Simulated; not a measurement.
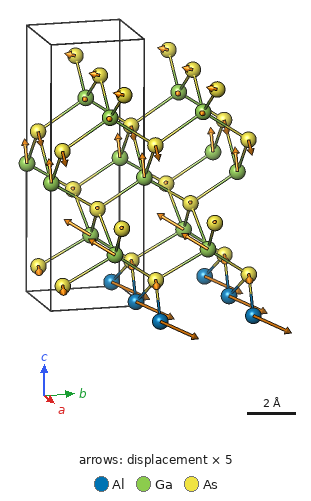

A relaxation of crystalline AlGa3As4 (a generated structure, set up in P1) (coarse preliminary run). The starting structure is drawn; orange arrows show the displacements (the part carried along by the change of the cell is left out), 5 times their true length.

A ball-and-stick model of the cell of the calculation, repeated 2 × 2 × 1 with one cell outlined, seen slightly off an axis.

Level of theory: DFT PBE, scalar-relativistic, plane waves, PAW. Settings: plane-wave cutoff 420 eV; k-point mesh 4 × 4 × 1; occupations gaussian; smearing width 0.1 eV; no spin polarisation; cell and atoms relaxed; force threshold 0.025 eV/Å; at most 60 steps.

### Describe the change and its energy.

The atom that moves furthest relative to the cell is the Al atom (0.37 Å roughly along [0 3 −1]). By element the largest moves are Al 0.37 Å, Ga 0.28 Å, As 0.16 Å. The volume changes by −0.6 %, with a 4.001 → 4.085 Å (+2.1 %), b 4.096 → 4.087 Å (−0.2 %), c 11.615 → 11.331 Å (−2.4 %), α 89.8° → 90.0°, β 89.7° → 89.9°. Some distances before and after: Al–As 2.966 → 2.479 Å, As–Ga 2.783 → 2.485 Å, As–Ga 2.302 → 2.491 Å, As–Ga 2.669 → 2.486 Å. Bond angles that change, for instance: Al–As–Ga 93.3° → 108.7°, As–Ga–As 96.0° → 110.5°, Ga–As–Ga 96.0° → 110.5°. Within 0.06 Å the space group is P1 at the start and P-4m2 at the end; at a tighter tolerance it can be lower. After 3 accepted moves (4 points after the start) the energy has fallen by 174 meV per atom. Largest force component: 1.9 eV/Å at the start, 0.0066 eV/Å at the end. Pressure: 2.24 GPa at the start and −0.02 GPa at the end. At 1 point the geometry stayed and the basis and grid were re-selected for the new cell (energy shift of less than 0.05 meV per atom at most each time).

Cost: a run of the PBE cell relaxation behind this (8 atoms in its input) took 18 s (wall time) on 4 threads of Arm Neoverse V2, with a peak memory of 0.6 GiB. Command: `dft run input.yaml --threads 4 --pin off --max-ram 8192MiB --backend cpu --events-out ev --progress --plain --runs-dir out`. The host was shared, so the time is rough. The program was a development build.
